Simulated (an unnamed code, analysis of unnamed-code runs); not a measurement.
# U centre (hydride ion on a halide site) in LiF: local vibrational mode, PBE

How near does this set-up come to the measured local vibrational mode? Subject: U centre (hydride ion on a halide site) in LiF. Set-up: PBE, 64-site cell, PBE lattice, 420 eV, k: the single point 1/4 1/4 1/4, anharmonic cut along the mode. The model is a cell of 64 host atoms with 1 F taken out and 1 H put in. The frequencies come from force constants among the defect atom and its neighbours, with the masses of the isotopes named.

What was measured. Threefold local mode of H-: 1024 cm⁻¹, by infrared absorption (4.2-77 K) (quoted in “Electronic Absorption and Internal and External Vibrational Data of Atomic and Molecular Ions Doped in Alkali Halide Crystals (NSRDS-NBS 52)”, 1974, S. C. Jain, A. V. R. Warrier, S. K. Agarwal, quoting earlier work (1969)). Threefold local mode of D-: 746 cm⁻¹, by infrared absorption (4.2-77 K) (quoted in “Electronic Absorption and Internal and External Vibrational Data of Atomic and Molecular Ions Doped in Alkali Halide Crystals (NSRDS-NBS 52)”, 1974, S. C. Jain, A. V. R. Warrier, S. K. Agarwal, quoting earlier work (1969)). The runs below try to reproduce this.

Calculated with the unnamed code; plane-wave PAW DFT, PBE; relaxation of all atoms of a defect supercell.

### Step 1. The structure

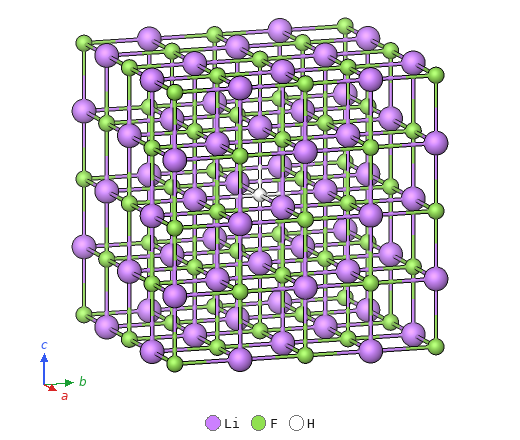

The starting structure, seen slightly off an axis (lithium purple, fluorine green, hydrogen white). Some periodic images of atoms are drawn too.

The cell holds 64 atoms: 32 Li, 31 F and 1 H. Its edges and angles: a = 8.134 Å, b = 8.134 Å, c = 8.134 Å, α = 90.0°, β = 90.0°, γ = 90.0°. It derives from LiF (space group Fm-3m). Nearest the centre at fractional (0.250, 0.500, 0.500): H31 at 0.00 Å, Li28 at 2.03 Å, Li12 at 2.03 Å, Li19 at 2.03 Å, Li25 at 2.03 Å, Li57 at 2.03 Å, Li27 at 2.03 Å, F24 at 2.88 Å.

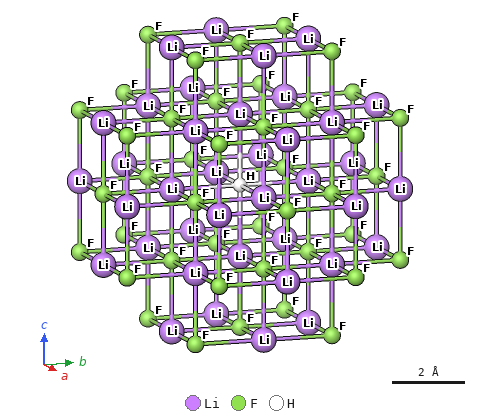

The atoms within 5 Å of the centre.

The host's primitive cell comes from a first run (plane-wave PAW DFT, PBE; relaxation of the host's cell and atoms): vectors of 2.876, 2.876 and 2.876 Å. That is 8.41 Å³ an atom, 2.9 % over the diffraction cell's volume. The supercell is built on it.

### Step 2. Relaxation, charge 0

Every later number rests on the structure around the defect, so the atoms are relaxed at the host's lattice first.

File relax/input.yaml:

```yaml
relax:
  f_tol: 0.01
  max_steps: 80
  escape_saddle: false
crystal:
  lattice:
    - [8.1342575, 0.0, 0.0]
    - [0.0, 8.1342575, 0.0]
    - [0.0, 0.0, 8.1342575]
  atoms:
    - { symbol: Li, position: [0.0, 0.0, 0.0] }
    - { symbol: Li, position: [0.0, 0.25, 0.25] }
    - { symbol: Li, position: [0.25, 0.0, 0.25] }
    - { symbol: Li, position: [0.25, 0.25, 0.0] }
    - { symbol: F, position: [0.0, 0.0, 0.25] }
    - { symbol: F, position: [0.0, 0.25, 0.0] }
    - { symbol: F, position: [0.25, 0.0, 0.0] }
    - { symbol: F, position: [0.25, 0.25, 0.25] }
    - { symbol: Li, position: [0.0, 0.0, 0.5] }
    - { symbol: Li, position: [0.0, 0.25, 0.75] }
    - { symbol: Li, position: [0.25, 0.0, 0.75] }
    - { symbol: Li, position: [0.25, 0.25, 0.5] }
    - { symbol: F, position: [0.0, 0.0, 0.75] }
    - { symbol: F, position: [0.0, 0.25, 0.5] }
    - { symbol: F, position: [0.25, 0.0, 0.5] }
    - { symbol: F, position: [0.25, 0.25, 0.75] }
    - { symbol: Li, position: [0.0, 0.5, 0.0] }
    - { symbol: Li, position: [0.0, 0.75, 0.25] }
    - { symbol: Li, position: [0.25, 0.5, 0.25] }
    - { symbol: Li, position: [0.25, 0.75, 0.0] }
    - { symbol: F, position: [0.0, 0.5, 0.25] }
    - { symbol: F, position: [0.0, 0.75, 0.0] }
    - { symbol: F, position: [0.25, 0.5, 0.0] }
    - { symbol: F, position: [0.25, 0.75, 0.25] }
    - { symbol: Li, position: [0.0, 0.5, 0.5] }
    - { symbol: Li, position: [0.0, 0.75, 0.75] }
    - { symbol: Li, position: [0.25, 0.5, 0.75] }
    - { symbol: Li, position: [0.25, 0.75, 0.5] }
    - { symbol: F, position: [0.0, 0.5, 0.75] }
    - { symbol: F, position: [0.0, 0.75, 0.5] }
    - { symbol: H, position: [0.25, 0.5, 0.5] }
    - { symbol: F, position: [0.25, 0.75, 0.75] }
    - { symbol: Li, position: [0.5, 0.0, 0.0] }
    - { symbol: Li, position: [0.5, 0.25, 0.25] }
    - { symbol: Li, position: [0.75, 0.0, 0.25] }
    - { symbol: Li, position: [0.75, 0.25, 0.0] }
    - { symbol: F, position: [0.5, 0.0, 0.25] }
    - { symbol: F, position: [0.5, 0.25, 0.0] }
    - { symbol: F, position: [0.75, 0.0, 0.0] }
    - { symbol: F, position: [0.75, 0.25, 0.25] }
    - { symbol: Li, position: [0.5, 0.0, 0.5] }
    - { symbol: Li, position: [0.5, 0.25, 0.75] }
    - { symbol: Li, position: [0.75, 0.0, 0.75] }
    - { symbol: Li, position: [0.75, 0.25, 0.5] }
    - { symbol: F, position: [0.5, 0.0, 0.75] }
    - { symbol: F, position: [0.5, 0.25, 0.5] }
    - { symbol: F, position: [0.75, 0.0, 0.5] }
    - { symbol: F, position: [0.75, 0.25, 0.75] }
    - { symbol: Li, position: [0.5, 0.5, 0.0] }
    - { symbol: Li, position: [0.5, 0.75, 0.25] }
    - { symbol: Li, position: [0.75, 0.5, 0.25] }
    - { symbol: Li, position: [0.75, 0.75, 0.0] }
    - { symbol: F, position: [0.5, 0.5, 0.25] }
    - { symbol: F, position: [0.5, 0.75, 0.0] }
    - { symbol: F, position: [0.75, 0.5, 0.0] }
    - { symbol: F, position: [0.75, 0.75, 0.25] }
    - { symbol: Li, position: [0.5, 0.5, 0.5] }
    - { symbol: Li, position: [0.5, 0.75, 0.75] }
    - { symbol: Li, position: [0.75, 0.5, 0.75] }
    - { symbol: Li, position: [0.75, 0.75, 0.5] }
    - { symbol: F, position: [0.5, 0.5, 0.75] }
    - { symbol: F, position: [0.5, 0.75, 0.5] }
    - { symbol: F, position: [0.75, 0.5, 0.5] }
    - { symbol: F, position: [0.75, 0.75, 0.75] }
basis:
  ecutwfc: 420
  xc_grid: 2
hamiltonian:
  xc: pbe
kpoints:
  mp_grid: { grid: [1, 1, 1], shift: [0.25, 0.25, 0.25] }
scf:
  occupations: { method: fermi_dirac, width: 0.01 }
  max_iter: 120
output:
  forces: true
checkpoint:
  write: "../relax.run"
  compress: false
  write_wavefunctions: true
  write_every: 100000
```

On the command line:

```sh
> dft run input.yaml --threads 2 --pin off --max-ram 3768MiB --backend cpu --events-out ev --progress --plain --runs-dir out
```

Numbers of over 12 decimals in the logs are rounded to 6 here.

The program printed:

```text
[... repeated set-up lines and file paths are left out, and long positions are rounded to six places ...]
Engine: dft, x86_64-unknown-linux-gnu
Pseudopotentials: kind: paw
Pseudopotential: Li, paw, valence charge 3, recommended cutoff 420 eV (normal), Li.paw
Pseudopotential: F, paw, valence charge 7, recommended cutoff 420 eV (normal), F.paw
Pseudopotential: H, paw, valence charge 1, recommended cutoff 420 eV (normal), H.paw
Functional definition: PBE
  parameter kappa = 0.804
  parameter beta = 0.066725
  exchange = pbe_x(kappa = kappa, mu = beta*pi^2/3)
  correlation = pbe_c(beta = beta)
Crystal: 64 atoms, lattice volume = 538.212 Å³
Basis set: ecut = 420 eV, 10443 PW (Γ), exchange–correlation on 120×120×120 points (8 copies of the dense FFT grid, shifted against one another)
Bands: 221, of which v1, the nominal top of the filled ones, is band 157 counted from 1 (156 counted from 0)
Symmetry: 12 space group operations
k-points: 1
Non-local potential: Li, projectors of the file, l = 0: 3, l = 1: 2, l = 2: 1
Non-local potential: F, projectors of the file, l = 0: 2, l = 1: 2, l = 2: 1
Non-local potential: H, projectors of the file, l = 0: 2, l = 1: 1
PAW form: soft (Blöchl's): semilocal exchange-correlation on the pseudo side does not see the compensation charge
PAW one-centre angular grid: Li, 110 points (default); XC on 64 Gauss nodes
PAW one-centre angular grid: F, 110 points (default); XC on 64 Gauss nodes
PAW one-centre angular grid: H, 110 points (default); XC on 64 Gauss nodes
Initial density: superposition of atomic densities (neutral atoms: chi_scale 0, normalization atom), corrected by the library's trained network
Initial wavefunctions: pseudopotential atomic-orbital guess
Functional: x = pbe(κ = 0.804, μ = 0.219515), c = pbe(β = 0.066725)
SCF iter   1: F=—  HF=-31722.552249 eV  |F-HF|=—  |Δ(HF+E_count)|=         —  Δρ=7.27e-4  dr2=1.94e-3  ethr=1.77e-3  ⟨swp⟩=6.0  Hψ=949  notcnv=0  defer=22
preconditioner: auto → Resta (q_TF=auto, 2.494 Å⁻¹)  ε∞=2.7  [insulator: Δε(μ)=7.265 eV  Ē_g=19.672 eV  σ=0.010 eV  W_gap=1.00  n_scr=146 (ndim 8)  ℏωp=25.3 eV  f_vac=0.000  D(μ)=0.00/eV (n_scr^D=0)  ε∞_Penn≈2.7]
SCF iter   2: F=—  HF=-31722.573043 eV  |F-HF|=—  |Δ(HF+E_count)|=   2.08e-2  Δρ=3.61e-4  dr2=4.36e-4  ethr=6.16e-7  ⟨swp⟩=2.0  Hψ=356  notcnv=0  defer=56
SCF iter   3: F=—  HF=-31722.574106 eV  |F-HF|=—  |Δ(HF+E_count)|=   1.06e-3  Δρ=1.27e-4  dr2=9.30e-5  ethr=1.39e-7  ⟨swp⟩=2.0  Hψ=267  notcnv=0  defer=56
SCF iter   4: F=—  HF=-31722.574242 eV  |F-HF|=—  |Δ(HF+E_count)|=   1.36e-4  Δρ=3.01e-5  dr2=4.56e-6  ethr=2.96e-8  ⟨swp⟩=2.0  Hψ=259  notcnv=0  defer=56
iter 5 did not close the SCF: its close was put off for the readings that it lacked (scf_convergence_deferred on its scf_iter line)
SCF iter   5: F=-31722.574243 eV  HF=-31722.574244 eV  |F-HF|=7.91e-7  |Δ(HF+E_count)|=   1.26e-6  Δρ=1.88e-5  dr2=1.08e-6  ethr=1.45e-9  ⟨swp⟩=2.0  Hψ=296  notcnv=0  defer=56
SCF iter   6: F=-31722.574243 eV  HF=-31722.574243 eV  |F-HF|=3.69e-8  |Δ(HF+E_count)|=   2.55e-7  Δρ=3.77e-6  dr2=4.80e-8  ethr=3.44e-10  ⟨swp⟩=1.0  Hψ=509  notcnv=0
SCF 1 converged in 6 iterations: F = -31722.574243 eV  dr2 = 4.80e-8
  greatest PAW one-centre occupation: 1.000 electrons in one spin orbital (limit 2), on the Li atom at site 51 (counted from 0), in its partial waves of l = 0
relax step   1: F+E_penalty+E_count = -31722.57424348 eV  Δ(F+E_penalty+E_count) = +0.000e0 eV  max|allowed force component| = 3.319e-2 eV/Å  Δτ_max = 0.0000 Å  (6 SCF iters, dr2 threshold 2.50e-6 eV, accepted)
[... the SCF cycles and remarks between the steps are left out from here to the last step ...]
relax step   2: F+E_penalty+E_count = -31722.57474186 eV  Δ(F+E_penalty+E_count) = -4.984e-4 eV  max|allowed force component| = 1.518e-2 eV/Å  Δτ_max = 0.0028 Å  (5 SCF iters, accepted)
SCF iter   1: F=—  HF=-31722.554127 eV  |F-HF|=—  |Δ(HF+E_count)|=         —  Δρ=2.28e-4  dr2=1.38e-4  ethr=4.17e-7  ⟨swp⟩=4.0  Hψ=501  notcnv=0  defer=56
SCF iter   2: F=—  HF=-31722.554153 eV  |F-HF|=—  |Δ(HF+E_count)|=   2.58e-5  Δρ=1.23e-4  dr2=4.45e-5  ethr=4.41e-8  ⟨swp⟩=1.0  Hψ=255  notcnv=0  defer=56
SCF iter   3: F=—  HF=-31722.574977 eV  |F-HF|=—  |Δ(HF+E_count)|=   2.08e-2  Δρ=4.39e-5  dr2=6.06e-6  ethr=1.42e-8  ⟨swp⟩=2.0  Hψ=330  notcnv=0  defer=56
SCF iter   4: F=—  HF=-31722.574977 eV  |F-HF|=—  |Δ(HF+E_count)|=   4.56e-7  Δρ=1.31e-5  dr2=3.59e-7  ethr=1.93e-9  ⟨swp⟩=3.0  Hψ=267  notcnv=0  defer=56
SCF iter   5: F=-31722.574978 eV  HF=-31722.574977 eV  |F-HF|=2.66e-8  |Δ(HF+E_count)|=   9.54e-7  Δρ=2.51e-6  dr2=1.36e-8  ethr=3.18e-11  ⟨swp⟩=3.0  Hψ=539  notcnv=0
SCF 3 converged in 5 iterations: F = -31722.574978 eV  dr2 = 1.36e-8
relax step   3: F+E_penalty+E_count = -31722.57497752 eV  Δ(F+E_penalty+E_count) = -2.357e-4 eV  max|allowed force component| = 3.250e-3 eV/Å  Δτ_max = 0.0028 Å  (5 SCF iters, accepted)
NSCF: frozen V_eff on 1 k-points
the band table was solved once a step of the walk had ended and its energy, with any forces and stress, was formed, with the checks that follow a solve (1005 applications of the Hamiltonian). They found nothing against the state; [...]
SCF converged after 5 iterations
Free energy (F): -31722.574978 eV
Harris-Foulkes:  -31722.574977 eV  (|F-HF|=2.66e-8)
Internal energy: -31722.574978 eV  (E = F + TS)
E sigma→0 (E₀):  -31722.574978 eV
Fermi energy:    6.361951 eV
--- Per-component energies (eV) ---
  E_band       = -3826.621036
  E_kinetic    = 7172.837702
  E_local      = -20636.587493  (includes V_loc(G=0)·N_el)
  E_nonlocal   = 1218.397289
  E_hartree    = 7277.522365
  E_xc         = -2864.017397
  E_vxc        = -3673.622720  (∫ρ·V_xc dr)
  E_paw        = -6895.867310  (= ΣΔE_a)
  E_vpaw       = -2462.757257  (= ΣTr[D̂ρ^β])
  E_aug_tail   = 0.068348  (compensation charges beyond the density's cutoff)
  E_ewald      = -16994.928482
  E_smearing   = -0.000000  (= −TS)
  E_closure    = -0.000000  (closes the sum)
  Σ components = -31722.574978   (vs F -31722.574978, Δ=0.00e0)
--- Forces (eV/Å), atoms counted from 1 ---
  atom   1  Li    -0.00092051     0.00000351     0.00000351
  atom   2  Li     0.00296242     0.00296242     0.00296242
  [... 9 atoms left out ...]
  atom  12  Li    -0.00007862     0.00066948    -0.00007862
  [... 1 atom left out ...]
  atom  14  F     -0.00069323    -0.00069323    -0.00005808
  [... 4 atoms left out ...]
  atom  19  Li    -0.00007862    -0.00007862     0.00066948
  [... 4 atoms left out ...]
  atom  24  F     -0.00000000     0.00071097    -0.00071097
  atom  25  Li     0.00066948    -0.00007862    -0.00007862
  [... 1 atom left out ...]
  atom  27  Li     0.00007862     0.00007862    -0.00066948
  atom  28  Li     0.00007862    -0.00066948     0.00007862
  [... 1 atom left out ...]
  atom  30  F     -0.00071097     0.00071097    -0.00000000
  atom  31  H     -0.00000000     0.00000000     0.00000000
  [... 25 atoms left out ...]
  atom  57  Li    -0.00066948     0.00007862     0.00007862
  [... 7 atoms left out ...]
  max |Σ_I F_I| component: 6.51e-19 eV/Å
--- Band table (eV) ---
  k-point 0: bands = ["-40.3019", "-40.2873", "-40.2873", "-40.2821", [... 213 left out ...] "18.2360", "18.2360", "18.2953", "18.4136"]
--- Relaxed structure (3 steps of the walk, 3 accepted, 0 SCFs on fresh bases) ---
  F+E_penalty+E_count = -31722.57497752 eV   max|allowed force component| = 3.250e-3 eV/Å
  atoms:
    - { symbol: Li, position: [2.731244609445803e-6, 4.2185208782193884e-7, 4.218520878219395e-7] }
    - { symbol: Li, position: [0.000154, 0.250154, 0.250154] }
    [... 9 atoms left out ...]
    - { symbol: Li, position: [0.249981, 0.249314, 0.499981] }
    [... 1 atom left out ...]
    - { symbol: F, position: [8.023143835641994e-5, 0.250080, 0.499989] }
    [... 4 atoms left out ...]
    - { symbol: Li, position: [0.249981, 0.499981, 0.249314] }
    [... 4 atoms left out ...]
    - { symbol: F, position: [0.25, 0.749915, 0.250085] }
    - { symbol: Li, position: [-0.000686, 0.499981, 0.499981] }
    [... 1 atom left out ...]
    - { symbol: Li, position: [0.250019, 0.500019, 0.750686] }
    - { symbol: Li, position: [0.250019, 0.750686, 0.500019] }
    [... 1 atom left out ...]
    - { symbol: F, position: [8.507867943898068e-5, 0.749915, 0.5] }
    - { symbol: H, position: [0.25, 0.5, 0.5] }
    [... 25 atoms left out ...]
    - { symbol: Li, position: [0.500686, 0.500019, 0.500019] }
    [... 7 atoms left out ...]
```

Wall time 11 s (2 threads of Intel Xeon Platinum 8488C (Sapphire Rapids), shared host); peak memory 1.1 GiB; 20 s of CPU time.

Step by step:

```
step  energy less that of the first step (eV)  largest force component (eV/Å)
   1                                   0.0000                          0.0332
   2                                  -0.0005                          0.0152
   3                                  -0.0007                          0.0032
```

Forces are held to the 12 operations that the run works with; a distortion that breaks them can't arise in this run.

Neighbours of H31 at the end:

```
atom  distance (Å)
Li12         2.039
Li19         2.039
Li25         2.039
Li28         2.039
Li27         2.039
Li57         2.039
 F24         2.875
 F46         2.875
 F53         2.875
 F16         2.875
 F30         2.875
 F29         2.875
 F61         2.875
  F8         2.875
 F32         2.875
 F62         2.875
```

Read from the output:

```
free energy : -31722.5750 eV
```

### Step 3. Local vibrational modes

A local mode lives on the defect and the atoms next to it, so only the sites listed in the input are displaced, which costs far fewer SCF runs than the whole cell would.

This step: plane-wave PAW DFT, PBE; finite-displacement force constants among the atoms nearest to a defect, the others at rest.

File modes/input.yaml:

```yaml
crystal:
  lattice:
    - [8.1342575, 0.0, 0.0]
    - [0.0, 8.1342575, 0.0]
    - [0.0, 0.0, 8.1342575]
  atoms:
    - { symbol: Li, position: [2.731e-06, 4.22e-07, 4.22e-07] }
    - { symbol: Li, position: [0.000153592, 0.250153592, 0.250153592] }
[... 9 atom lines left out ...]
    - { symbol: Li, position: [0.249981186, 0.249313769, 0.499981186] }
[... 3 atom lines left out ...]
    - { symbol: F, position: [0.25, 0.250085079, 0.749914921] }
[... 2 atom lines left out ...]
    - { symbol: Li, position: [0.249981186, 0.499981186, 0.249313769] }
[... 4 atom lines left out ...]
    - { symbol: F, position: [0.25, 0.749914921, 0.250085079] }
    - { symbol: Li, position: [-0.000686231, 0.499981186, 0.499981186] }
[... 1 atom line left out ...]
    - { symbol: Li, position: [0.250018814, 0.500018814, 0.750686231] }
    - { symbol: Li, position: [0.250018814, 0.750686231, 0.500018814] }
[... 1 atom line left out ...]
    - { symbol: F, position: [8.5079e-05, 0.749914921, 0.5] }
    - { symbol: H, position: [0.25, 0.5, 0.5] }
[... 14 atom lines left out ...]
    - { symbol: F, position: [0.499914921, 0.250085079, 0.5] }
[... 6 atom lines left out ...]
    - { symbol: F, position: [0.499914921, 0.5, 0.250085079] }
[... 3 atom lines left out ...]
    - { symbol: Li, position: [0.500686231, 0.500018814, 0.500018814] }
[... 6 atom lines left out ...]
    - { symbol: F, position: [0.749995832, 0.74996131, 0.74996131] }
basis:
  ecutwfc: 420
  xc_grid: 2
hamiltonian:
  xc: pbe
kpoints:
  mp_grid: { grid: [1, 1, 1], shift: [0.25, 0.25, 0.25] }
scf:
  occupations: { method: fermi_dirac, width: 0.01 }
  max_iter: 120
output: {}
checkpoint:
  read: "../relax.run"
phonons:
  supercell: [1, 1, 1]
  displaced_sites: [11, 18, 24, 26, 27, 30, 56]
```

The program printed:

```text
[...]
Crystal: 64 atoms, lattice volume = 538.212 Å³
Basis set: ecut = 420 eV, 10443 PW (Γ), exchange–correlation on 120×120×120 points (8 copies of the dense FFT grid, shifted against one another)
Bands: 221, of which v1, the nominal top of the filled ones, is band 157 counted from 1 (156 counted from 0)
Symmetry: 12 space group operations
k-points: 1
[...]
iter 1 solved again at ethr=4.29e-12 eV; its pass at ethr=3.10e-3 eV (dr2=1.35e-8 eV) is discarded
[...]
SCF iter   4: F=-31722.574978 eV  HF=-31722.574978 eV  |F-HF|=3.27e-11  |Δ(HF+E_count)|=  8.55e-10  Δρ=8.71e-8  dr2=3.38e-11  ethr=1.00e-12  ⟨swp⟩=2.0  Hψ=635  notcnv=0
SCF 1 converged in 4 iterations: F = -31722.574978 eV  dr2 = 3.38e-11
[...]
Symmetry: 2 space group operations
[...]
SCF 2 converged in 8 iterations: F = -31722.574968 eV  dr2 = 1.82e-12
[...]
force constants formed among 7 of 64 sites (Li 11, Li 18, Li 24, Li 26, Li 27, H 30, Li 56); the other 57 at rest. The modes move the named sites alone.
  the frequencies, the zero-point energy and the sums are of the block with the acoustic sum rule laid on its rows. Row sums over every site: 5.6e-3 eV/Å² at the most
  transpose residual: 2.9e-5 eV/Å²
  largest component of a force at the reference: 6.9e-4 eV/Å on a named site, 3.2e-3 eV/Å on a site at rest
  frequencies among the named sites at Γ of the cell (cm⁻¹): 294.24 294.24 294.37 301.01 301.01 301.07 339.19 339.19 345.17 345.17 345.21 379.66 379.67 379.67 417.57 417.62 417.62 477.44 934.76 934.76 936.97
  unstable modes among the named sites: 0
  frequencies as built, with no sum rule (cm⁻¹): 294.61 294.61 294.74 301.21 301.21 301.27 339.34 339.34 345.49 345.49 345.53 379.92 379.92 379.92 417.84 417.89 417.89 477.55 934.70 934.70 936.92
  zero-point energy: 0.568816 eV/cell   skipped modes (ω ≤ 0): 0
  not written: the harmonic force-constant file, the file of eigenvectors (these modes' are written with the force constants), the density of states and the dispersion, which are of every site
[key lines of the parts left out:]
SCF converged after 4 iterations
Free energy (F): -31722.574978 eV
Fermi energy:    6.361954 eV
```

It took 31 s on 2 threads; peak memory 1.1 GiB.

The column dr2 measures how far the density is from self-consistency, as an energy; F and HF (Harris–Foulkes) agree once it is small.

This step gave:

```
free energy : -31722.5750 eV
```

The modes with the largest weight on the probed atoms (the light atom of a pair), for the masses of each isotope. Modes of the displaced atoms (local only where they lie over the host's phonons):

```
isotopes  mode (cm⁻¹)  share of the defect atoms
       H          937                      0.984
       H        934.8                      0.984
       H        934.8                      0.984
       D        669.2                      0.954
       D        667.6                      0.954
       D        667.6                      0.954
```

[end of part 1 of 2]

[Logs are printed without paths, hosts, clocks, repeated set-up lines and the standing remarks that a program may print on its own settings, such as how far it seeks lower states.]

[Hosts, paths, dates, database ids (printed as entryN), source tags and the programs' standing remarks are cut or masked in the printed files.]

[For some hosts the program warned that the k-mesh of the response run may be too coarse for force constants and the static dielectric constant; such warnings are not shown here.]
